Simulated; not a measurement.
# C: geometry relaxation (part 3 of 4)

The same run, continued: C (Pmma, 6 atoms in the cell); DFT, PBE, plane waves, PAW, no spin polarisation; cutoff 420 eV, 1×1×1 k-mesh, Gaussian smearing of 0.1 eV. The structure was made by a generator, so it may or may not be a known phase. Some settings of this run were made unusual or wrong on purpose.

Geometry of the input (Å; fractional positions):
```
2.4263  0.0000  0.0000
0.0000  2.5760  0.0000
0.0000  0.0000  6.2644
C  0.2500  0.0000  0.5785
C  0.7500  0.5000  0.0573
C  0.7500  0.0000  0.4215
C  0.2500  0.5000  0.9427
C  0.7500  0.5000  0.2925
C  0.2500  0.5000  0.7075
```

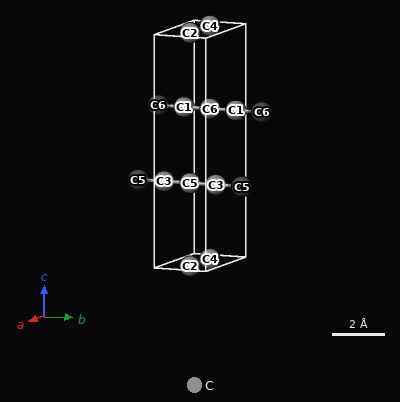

Fig. 1: The geometry at step 23 of the log (ball-and-stick view of the cell of the calculation, seen slightly off an axis; neighbours outside the cell are drawn fainter; atoms are numbered from 1 in the order of the input).

### Trajectory as extended XYZ, continued
```
6
Lattice="2.8802 0.0000 0.0000 0.0000 2.5157 0.0000 0.0000 0.0000 6.7334" Properties=species:S:1:pos:R:3:forces:R:3 step=5 energy=-1487.17266 pressure_GPa=2.08
C     0.7201    0.0000    4.3655    0.0000   0.0000   0.9814
C     2.1602    1.2578    0.2695    0.0000   0.0000   0.7201
C     2.1602    0.0000    2.3679    0.0000   0.0000  -0.9814
C     0.7201    1.2578    6.4639    0.0000   0.0000  -0.7201
C     2.1602    1.2578    1.8699    0.0000   0.0000   0.3712
C     0.7201    1.2578    4.8635    0.0000   0.0000  -0.3712
6
Lattice="2.8729 0.0000 0.0000 0.0000 2.4622 0.0000 0.0000 0.0000 7.0428" Properties=species:S:1:pos:R:3:forces:R:3 step=6 energy=-1487.42667 pressure_GPa=6.63
C     0.7182    0.0000    4.6674    0.0000   0.0000   0.5484
C     2.1547    1.2311    0.2886    0.0000   0.0000  -1.0056
C     2.1547    0.0000    2.3754    0.0000   0.0000  -0.5484
C     0.7182    1.2311    6.7542    0.0000   0.0000   1.0056
C     2.1547    1.2311    1.9057    0.0000   0.0000   1.0857
C     0.7182    1.2311    5.1370    0.0000   0.0000  -1.0857
6
Lattice="2.9126 0.0000 0.0000 0.0000 2.4720 0.0000 0.0000 0.0000 7.2765" Properties=species:S:1:pos:R:3:forces:R:3 step=7 energy=-1489.79591 pressure_GPa=-4.23
C     0.7282    0.0000    4.8679    0.0000   0.0000   9.4246
C     2.1845    1.2360    0.2607    0.0000   0.0000 -13.1433
C     2.1845    0.0000    2.4086    0.0000   0.0000  -9.4246
C     0.7282    1.2360    7.0158    0.0000   0.0000  13.1433
C     2.1845    1.2360    1.9940    0.0000   0.0000  14.3653
C     0.7282    1.2360    5.2825    0.0000   0.0000 -14.3653
6
Lattice="3.0316 0.0000 0.0000 0.0000 2.4233 0.0000 0.0000 0.0000 7.5225" Properties=species:S:1:pos:R:3:forces:R:3 step=8 energy=-1496.87563 pressure_GPa=21.69
C     0.7579    0.0000    5.2249    0.0000   0.0000   2.3873
C     2.2737    1.2117    0.1761    0.0000   0.0000  -9.6499
C     2.2737    0.0000    2.2976    0.0000   0.0000  -2.3873
C     0.7579    1.2117    7.3464    0.0000   0.0000   9.6499
C     2.2737    1.2117    2.1256    0.0000   0.0000   9.3644
C     0.7579    1.2117    5.3969    0.0000   0.0000  -9.3644
6
Lattice="3.1505 0.0000 0.0000 0.0000 2.3284 0.0000 0.0000 0.0000 7.6506" Properties=species:S:1:pos:R:3:forces:R:3 step=9 energy=-1503.37390 pressure_GPa=22.71
C     0.7876    0.0000    5.3727    0.0000   0.0000  -2.3721
C     2.3629    1.1642    0.1105    0.0000   0.0000  -6.4083
C     2.3629    0.0000    2.2779    0.0000   0.0000   2.3721
C     0.7876    1.1642    7.5401    0.0000   0.0000   6.4083
C     2.3629    1.1642    2.2605    0.0000   0.0000   3.5866
C     0.7876    1.1642    5.3901    0.0000   0.0000  -3.5866
6
Lattice="3.2361 0.0000 0.0000 0.0000 2.2015 0.0000 0.0000 0.0000 7.8660" Properties=species:S:1:pos:R:3:forces:R:3 step=10 energy=-1507.66041 pressure_GPa=32.89
C     0.8090    0.0000    5.4567    0.0000   0.0000  -3.3979
C     2.4271    1.1007    0.0258    0.0000   0.0000  -1.8194
C     2.4271    0.0000    2.4093    0.0000   0.0000   3.3979
C     0.8090    1.1007    7.8402    0.0000   0.0000   1.8194
C     2.4271    1.1007    2.4682    0.0000   0.0000  -0.0164
C     0.8090    1.1007    5.3978    0.0000   0.0000   0.0164
6
Lattice="3.2980 0.0000 0.0000 0.0000 2.1373 0.0000 0.0000 0.0000 7.8078" Properties=species:S:1:pos:R:3:forces:R:3 step=11 energy=-1508.83705 pressure_GPa=42.60
C     0.8245    0.0000    5.1732    0.0000   0.0000   0.9281
C     2.4735    1.0686   -0.0111    0.0000   0.0000   0.1038
C     2.4735    0.0000    2.6346    0.0000   0.0000  -0.9281
C     0.8245    1.0686    7.8190    0.0000   0.0000  -0.1038
C     2.4735    1.0686    2.5688    0.0000   0.0000   2.2871
C     0.8245    1.0686    5.2390    0.0000   0.0000  -2.2871
6
Lattice="3.4150 0.0000 0.0000 0.0000 2.1968 0.0000 0.0000 0.0000 8.0404" Properties=species:S:1:pos:R:3:forces:R:3 step=12 energy=-1509.74071 pressure_GPa=9.44
C     0.8537    0.0000    5.3093    0.0000   0.0000  -0.8182
C     2.5612    1.0984   -0.0722    0.0000   0.0000   2.6639
C     2.5612    0.0000    2.7312    0.0000   0.0000   0.8182
C     0.8537    1.0984    8.1127    0.0000   0.0000  -2.6639
C     2.5612    1.0984    2.7499    0.0000   0.0000  -0.2046
C     0.8537    1.0984    5.2905    0.0000   0.0000   0.2046
6
Lattice="3.5314 0.0000 0.0000 0.0000 2.2153 0.0000 0.0000 0.0000 7.9025" Properties=species:S:1:pos:R:3:forces:R:3 step=13 energy=-1510.08687 pressure_GPa=-1.77
C     0.8829    0.0000    5.1653    0.0000   0.0000  -0.1928
C     2.6486    1.1077    0.0073    0.0000   0.0000  -0.5304
C     2.6486    0.0000    2.7372    0.0000   0.0000   0.1928
C     0.8829    1.1077    7.8952    0.0000   0.0000   0.5304
C     2.6486    1.1077    2.7348    0.0000   0.0000   0.4048
C     0.8829    1.1077    5.1677    0.0000   0.0000  -0.4048
6
Lattice="3.5434 0.0000 0.0000 0.0000 2.1976 0.0000 0.0000 0.0000 8.0470" Properties=species:S:1:pos:R:3:forces:R:3 step=14 energy=-1510.17749 pressure_GPa=-0.75
C     0.8858    0.0000    5.2348    0.0000   0.0000  -0.0500
C     2.6575    1.0988   -0.0042    0.0000   0.0000  -0.0124
C     2.6575    0.0000    2.8122    0.0000   0.0000   0.0500
C     0.8858    1.0988    8.0511    0.0000   0.0000   0.0124
C     2.6575    1.0988    2.8095    0.0000   0.0000   0.2745
C     0.8858    1.0988    5.2375    0.0000   0.0000  -0.2745
6
Lattice="3.5425 0.0000 0.0000 0.0000 2.1940 0.0000 0.0000 0.0000 8.0541" Properties=species:S:1:pos:R:3:forces:R:3 step=15 energy=-1510.19410 pressure_GPa=-0.01
C     0.8856    0.0000    5.2107    0.0000   0.0000  -0.0652
C     2.6568    1.0970   -0.0032    0.0000   0.0000  -0.0340
C     2.6568    0.0000    2.8434    0.0000   0.0000   0.0652
C     0.8856    1.0970    8.0573    0.0000   0.0000   0.0340
C     2.6568    1.0970    2.8444    0.0000   0.0000   0.1024
C     0.8856    1.0970    5.2098    0.0000   0.0000  -0.1024
6
Lattice="3.5474 0.0000 0.0000 0.0000 2.1929 0.0000 0.0000 0.0000 8.0150" Properties=species:S:1:pos:R:3:forces:R:3 step=16 energy=-1510.20201 pressure_GPa=0.46
C     0.8869    0.0000    5.1499    0.0000   0.0000  -0.0614
C     2.6605    1.0964   -0.0044    0.0000   0.0000   0.0092
C     2.6605    0.0000    2.8651    0.0000   0.0000   0.0614
C     0.8869    1.0964    8.0194    0.0000   0.0000  -0.0092
C     2.6605    1.0964    2.8689    0.0000   0.0000  -0.0404
C     0.8869    1.0964    5.1461    0.0000   0.0000   0.0404
6
Lattice="3.5493 0.0000 0.0000 0.0000 2.1942 0.0000 0.0000 0.0000 8.0163" Properties=species:S:1:pos:R:3:forces:R:3 step=17 energy=-1510.20201 pressure_GPa=-0.02
C     0.8873    0.0000    5.1454    0.0000   0.0000   0.0016
C     2.6619    1.0971   -0.0041    0.0000   0.0000  -0.0029
C     2.6619    0.0000    2.8710    0.0000   0.0000  -0.0016
C     0.8873    1.0971    8.0204    0.0000   0.0000   0.0029
C     2.6619    1.0971    2.8728    0.0000   0.0000   0.0021
C     0.8873    1.0971    5.1436    0.0000   0.0000  -0.0021
6
Lattice="3.5489 0.0000 0.0000 0.0000 2.1942 0.0000 0.0000 0.0000 8.0178" Properties=species:S:1:pos:R:3:forces:R:3 step=18 energy=-1510.20200 pressure_GPa=0.00
C     0.8872    0.0000    5.1465    0.0000   0.0000  -0.0006
C     2.6617    1.0971   -0.0042    0.0000   0.0000   0.0001
C     2.6617    0.0000    2.8713    0.0000   0.0000   0.0006
C     0.8872    1.0971    8.0220    0.0000   0.0000  -0.0001
C     2.6617    1.0971    2.8732    0.0000   0.0000   0.0000
C     0.8872    1.0971    5.1446    0.0000   0.0000   0.0000
6
Lattice="3.5489 0.0000 0.0000 0.0000 2.1942 0.0000 0.0000 0.0000 8.0178" Properties=species:S:1:pos:R:3:forces:R:3 step=19 energy=-1513.13168 pressure_GPa=21.46
C     0.8872    0.0000    5.1465    0.0000   0.0000  -0.0018
C     2.6617    1.0971   -0.0042    0.0000   0.0000  -0.0198
C     2.6617    0.0000    2.8713    0.0000   0.0000   0.0018
C     0.8872    1.0971    8.0220    0.0000   0.0000   0.0198
C     2.6617    1.0971    2.8732    0.0000   0.0000  -0.0758
C     0.8872    1.0971    5.1446    0.0000   0.0000   0.0758
6
Lattice="3.6702 0.0000 0.0000 0.0000 2.1948 0.0000 0.0000 0.0000 8.3004" Properties=species:S:1:pos:R:3:forces:R:3 step=20 energy=-1513.90728 pressure_GPa=13.64
C     0.9176    0.0000    5.3440    0.0000   0.0000   0.0861
C     2.7527    1.0974   -0.0054    0.0000   0.0000   0.0427
C     2.7527    0.0000    2.9564    0.0000   0.0000  -0.0861
C     0.9176    1.0974    8.3058    0.0000   0.0000  -0.0427
C     2.7527    1.0974    2.9523    0.0000   0.0000   0.1497
C     0.9176    1.0974    5.3481    0.0000   0.0000  -0.1497
6
Lattice="3.7891 0.0000 0.0000 0.0000 2.1919 0.0000 0.0000 0.0000 8.5804" Properties=species:S:1:pos:R:3:forces:R:3 step=21 energy=-1514.37093 pressure_GPa=8.48
C     0.9473    0.0000    5.5196    0.0000   0.0000   0.0930
C     2.8419    1.0960   -0.0039    0.0000   0.0000   0.0228
C     2.8419    0.0000    3.0608    0.0000   0.0000  -0.0930
C     0.9473    1.0960    8.5843    0.0000   0.0000  -0.0228
C     2.8419    1.0960    3.0566    0.0000   0.0000   0.1409
C     0.9473    1.0960    5.5239    0.0000   0.0000  -0.1409
6
Lattice="3.8880 0.0000 0.0000 0.0000 2.1906 0.0000 0.0000 0.0000 8.8875" Properties=species:S:1:pos:R:3:forces:R:3 step=22 energy=-1514.58451 pressure_GPa=4.22
C     0.9720    0.0000    5.7116    0.0000   0.0000   0.1324
C     2.9160    1.0953   -0.0015    0.0000   0.0000  -0.0216
C     2.9160    0.0000    3.1758    0.0000   0.0000  -0.1324
C     0.9720    1.0953    8.8890    0.0000   0.0000   0.0216
C     2.9160    1.0953    3.1704    0.0000   0.0000   0.1531
C     0.9720    1.0953    5.7171    0.0000   0.0000  -0.1531
6
Lattice="3.9154 0.0000 0.0000 0.0000 2.1925 0.0000 0.0000 0.0000 9.2007" Properties=species:S:1:pos:R:3:forces:R:3 step=23 energy=-1514.64130 pressure_GPa=1.70
C     0.9789    0.0000    5.9225    0.0000   0.0000   0.1199
C     2.9366    1.0963   -0.0009    0.0000   0.0000  -0.0186
C     2.9366    0.0000    3.2782    0.0000   0.0000  -0.1199
C     0.9789    1.0963    9.2016    0.0000   0.0000   0.0186
C     2.9366    1.0963    3.2735    0.0000   0.0000   0.1240
C     0.9789    1.0963    5.9272    0.0000   0.0000  -0.1240
6
Lattice="3.9348 0.0000 0.0000 0.0000 2.1956 0.0000 0.0000 0.0000 9.4314" Properties=species:S:1:pos:R:3:forces:R:3 step=24 energy=-1514.64003 pressure_GPa=-0.35
C     0.9837    0.0000    6.1103    0.0000   0.0000  -0.0296
C     2.9511    1.0978   -0.0018    0.0000   0.0000   0.0159
C     2.9511    0.0000    3.3212    0.0000   0.0000   0.0296
C     0.9837    1.0978    9.4333    0.0000   0.0000  -0.0159
C     2.9511    1.0978    3.3216    0.0000   0.0000   0.0089
C     0.9837    1.0978    6.1098    0.0000   0.0000  -0.0089
6
Lattice="3.9286 0.0000 0.0000 0.0000 2.1945 0.0000 0.0000 0.0000 9.4238" Properties=species:S:1:pos:R:3:forces:R:3 step=25 energy=-1514.64288 pressure_GPa=0.05
C     0.9821    0.0000    6.0800    0.0000   0.0000  -0.0010
C     2.9464    1.0972   -0.0012    0.0000   0.0000  -0.0011
C     2.9464    0.0000    3.3438    0.0000   0.0000   0.0010
C     0.9821    1.0972    9.4250    0.0000   0.0000   0.0011
C     2.9464    1.0972    3.3438    0.0000   0.0000   0.0001
C     0.9821    1.0972    6.0800    0.0000   0.0000  -0.0001
6
Lattice="3.9287 0.0000 0.0000 0.0000 2.1945 0.0000 0.0000 0.0000 9.4237" Properties=species:S:1:pos:R:3:forces:R:3 step=26 energy=-1514.64286 pressure_GPa=0.05
C     0.9822    0.0000    6.0797    0.0000   0.0000  -0.0014
C     2.9465    1.0972   -0.0014    0.0000   0.0000   0.0058
C     2.9465    0.0000    3.3440    0.0000   0.0000   0.0014
C     0.9822    1.0972    9.4251    0.0000   0.0000  -0.0058
C     2.9465    1.0972    3.3440    0.0000   0.0000   0.0005
C     0.9822    1.0972    6.0797    0.0000   0.0000  -0.0005
6
Lattice="3.9293 0.0000 0.0000 0.0000 2.1946 0.0000 0.0000 0.0000 9.4257" Properties=species:S:1:pos:R:3:forces:R:3 step=27 energy=-1514.64265 pressure_GPa=0.00
C     0.9823    0.0000    6.0797    0.0000   0.0000  -0.0019
C     2.9470    1.0973   -0.0014    0.0000   0.0000   0.0055
C     2.9470    0.0000    3.3460    0.0000   0.0000   0.0019
C     0.9823    1.0973    9.4271    0.0000   0.0000  -0.0055
C     2.9470    1.0973    3.3460    0.0000   0.0000  -0.0025
C     0.9823    1.0973    6.0797    0.0000   0.0000   0.0025
6
Lattice="3.9292 0.0000 0.0000 0.0000 2.1947 0.0000 0.0000 0.0000 9.4235" Properties=species:S:1:pos:R:3:forces:R:3 step=28 energy=-1514.64277 pressure_GPa=-0.00
C     0.9823    0.0000    6.0786    0.0000   0.0000  -0.0001
C     2.9469    1.0973   -0.0012    0.0000   0.0000  -0.0001
C     2.9469    0.0000    3.3449    0.0000   0.0000   0.0001
C     0.9823    1.0973    9.4247    0.0000   0.0000   0.0001
C     2.9469    1.0973    3.3448    0.0000   0.0000   0.0002
C     0.9823    1.0973    6.0786    0.0000   0.0000  -0.0002
6
Lattice="3.9292 0.0000 0.0000 0.0000 2.1947 0.0000 0.0000 0.0000 9.4235" Properties=species:S:1:pos:R:3:forces:R:3 step=29 energy=-1514.92978 pressure_GPa=2.57
C     0.9823    0.0000    6.0786    0.0000   0.0000   0.0056
C     2.9469    1.0973   -0.0012    0.0000   0.0000   0.0060
C     2.9469    0.0000    3.3449    0.0000   0.0000  -0.0056
C     0.9823    1.0973    9.4247    0.0000   0.0000  -0.0060
C     2.9469    1.0973    3.3448    0.0000   0.0000   0.0025
C     0.9823    1.0973    6.0786    0.0000   0.0000  -0.0025
6
Lattice="3.9461 0.0000 0.0000 0.0000 2.1953 0.0000 0.0000 0.0000 9.7367" Properties=species:S:1:pos:R:3:forces:R:3 step=30 energy=-1514.99026 pressure_GPa=1.65
C     0.9865    0.0000    6.3063    0.0000   0.0000  -0.1791
C     2.9595    1.0977   -0.0004    0.0000   0.0000  -0.0051
C     2.9595    0.0000    3.4304    0.0000   0.0000   0.1791
C     0.9865    1.0977    9.7371    0.0000   0.0000   0.0051
C     2.9595    1.0977    3.4373    0.0000   0.0000  -0.1704
C     0.9865    1.0977    6.2994    0.0000   0.0000   0.1704
6
Lattice="3.9598 0.0000 0.0000 0.0000 2.1976 0.0000 0.0000 0.0000 10.0499" Properties=species:S:1:pos:R:3:forces:R:3 step=31 energy=-1515.02217 pressure_GPa=0.61
C     0.9899    0.0000    6.4953    0.0000   0.0000  -0.2477
C     2.9698    1.0988   -0.0014    0.0000   0.0000   0.0320
C     2.9698    0.0000    3.5546    0.0000   0.0000   0.2477
C     0.9899    1.0988   10.0513    0.0000   0.0000  -0.0320
C     2.9698    1.0988    3.5649    0.0000   0.0000  -0.2742
C     0.9899    1.0988    6.4850    0.0000   0.0000   0.2742
6
Lattice="3.9591 0.0000 0.0000 0.0000 2.1980 0.0000 0.0000 0.0000 10.3631" Properties=species:S:1:pos:R:3:forces:R:3 step=32 energy=-1515.03283 pressure_GPa=0.23
C     0.9898    0.0000    6.6907    0.0000   0.0000  -0.2053
C     2.9693    1.0990   -0.0006    0.0000   0.0000   0.0146
C     2.9693    0.0000    3.6724    0.0000   0.0000   0.2053
C     0.9898    1.0990   10.3637    0.0000   0.0000  -0.0146
C     2.9693    1.0990    3.6813    0.0000   0.0000  -0.2437
C     0.9898    1.0990    6.6818    0.0000   0.0000   0.2437
6
Lattice="3.9641 0.0000 0.0000 0.0000 2.1820 0.0000 0.0000 0.0000 10.6120" Properties=species:S:1:pos:R:3:forces:R:3 step=33 energy=-1515.01432 pressure_GPa=2.55 accepted=F
C     0.9910    0.0000    6.8992    0.0000   0.0000   0.0107
C     2.9731    1.0910    0.0066    0.0000   0.0000  -0.1764
C     2.9731    0.0000    3.7128    0.0000   0.0000  -0.0107
C     0.9910    1.0910   10.6053    0.0000   0.0000   0.1764
C     2.9731    1.0910    3.7124    0.0000   0.0000   0.0106
C     0.9910    1.0910    6.8996    0.0000   0.0000  -0.0106
6
Lattice="3.9625 0.0000 0.0000 0.0000 2.1977 0.0000 0.0000 0.0000 10.4875" Properties=species:S:1:pos:R:3:forces:R:3 step=34 energy=-1515.03361 pressure_GPa=0.02
C     0.9906    0.0000    6.7922    0.0000   0.0000  -0.0994
C     2.9718    1.0989   -0.0003    0.0000   0.0000   0.0082
C     2.9718    0.0000    3.6953    0.0000   0.0000   0.0994
C     0.9906    1.0989   10.4878    0.0000   0.0000  -0.0082
C     2.9718    1.0989    3.6997    0.0000   0.0000  -0.1196
C     0.9906    1.0989    6.7878    0.0000   0.0000   0.1196
6
Lattice="3.9590 0.0000 0.0000 0.0000 2.1972 0.0000 0.0000 0.0000 10.5376" Properties=species:S:1:pos:R:3:forces:R:3 step=35 energy=-1515.03333 pressure_GPa=0.08
C     0.9898    0.0000    6.8571    0.0000   0.0000  -0.0057
C     2.9693    1.0986   -0.0001    0.0000   0.0000   0.0027
C     2.9693    0.0000    3.6804    0.0000   0.0000   0.0057
C     0.9898    1.0986   10.5377    0.0000   0.0000  -0.0027
C     2.9693    1.0986    3.6806    0.0000   0.0000  -0.0002
C     0.9898    1.0986    6.8570    0.0000   0.0000   0.0002
6
Lattice="3.9624 0.0000 0.0000 0.0000 2.1973 0.0000 0.0000 0.0000 10.5650" Properties=species:S:1:pos:R:3:forces:R:3 step=36 energy=-1515.03182 pressure_GPa=-0.05
C     0.9906    0.0000    6.8705    0.0000   0.0000  -0.0004
C     2.9718    1.0987    0.0002    0.0000   0.0000  -0.0064
C     2.9718    0.0000    3.6945    0.0000   0.0000   0.0004
C     0.9906    1.0987   10.5647    0.0000   0.0000   0.0064
C     2.9718    1.0987    3.6945    0.0000   0.0000   0.0006
C     0.9906    1.0987    6.8705    0.0000   0.0000  -0.0006
6
Lattice="3.9607 0.0000 0.0000 0.0000 2.1973 0.0000 0.0000 0.0000 10.5565" Properties=species:S:1:pos:R:3:forces:R:3 step=37 energy=-1515.03239 pressure_GPa=-0.01
C     0.9902    0.0000    6.8639    0.0000   0.0000  -0.0002
C     2.9706    1.0987    0.0000    0.0000   0.0000  -0.0001
C     2.9706    0.0000    3.6926    0.0000   0.0000   0.0002
C     0.9902    1.0987   10.5565    0.0000   0.0000   0.0001
C     2.9706    1.0987    3.6927    0.0000   0.0000   0.0000
C     0.9902    1.0987    6.8639    0.0000   0.0000   0.0000
6
Lattice="3.9607 0.0000 0.0000 0.0000 2.1973 0.0000 0.0000 0.0000 10.5565" Properties=species:S:1:pos:R:3:forces:R:3 step=38 energy=-1515.10829 pressure_GPa=0.44
C     0.9902    0.0000    6.8639    0.0000   0.0000  -0.0008
C     2.9706    1.0987    0.0000    0.0000   0.0000  -0.0021
C     2.9706    0.0000    3.6926    0.0000   0.0000   0.0008
C     0.9902    1.0987   10.5565    0.0000   0.0000   0.0021
C     2.9706    1.0987    3.6927    0.0000   0.0000  -0.0006
C     0.9902    1.0987    6.8639    0.0000   0.0000   0.0006
6
Lattice="3.9563 0.0000 0.0000 0.0000 2.1973 0.0000 0.0000 0.0000 10.8698" Properties=species:S:1:pos:R:3:forces:R:3 step=39 energy=-1515.12157 pressure_GPa=0.34
C     0.9891    0.0000    7.0749    0.0000   0.0000   0.0330
C     2.9672    1.0986    0.0001    0.0000   0.0000  -0.0029
C     2.9672    0.0000    3.7949    0.0000   0.0000  -0.0330
C     0.9891    1.0986   10.8696    0.0000   0.0000   0.0029
C     2.9672    1.0986    3.7936    0.0000   0.0000   0.0317
C     0.9891    1.0986    7.0761    0.0000   0.0000  -0.0317
6
Lattice="3.9625 0.0000 0.0000 0.0000 2.1978 0.0000 0.0000 0.0000 11.1830" Properties=species:S:1:pos:R:3:forces:R:3 step=40 energy=-1515.12273 pressure_GPa=-0.00
C     0.9906    0.0000    7.2797    0.0000   0.0000   0.0062
C     2.9719    1.0989   -0.0007    0.0000   0.0000   0.0192
C     2.9719    0.0000    3.9032    0.0000   0.0000  -0.0062
C     0.9906    1.0989   11.1836    0.0000   0.0000  -0.0192
C     2.9719    1.0989    3.9031    0.0000   0.0000   0.0012
C     0.9906    1.0989    7.2799    0.0000   0.0000  -0.0012
```

Cost: the run behind this (6 atoms in its input) needed 33 s of wall time on one thread of Arm Neoverse N1, with a peak memory of 0.27 GiB. The command was `dft run input.yaml --threads 1 --pin off --max-ram 2560MiB --backend cpu --events-out ev --progress --plain --runs-dir out`. The host was shared with other jobs. The program was a development build.
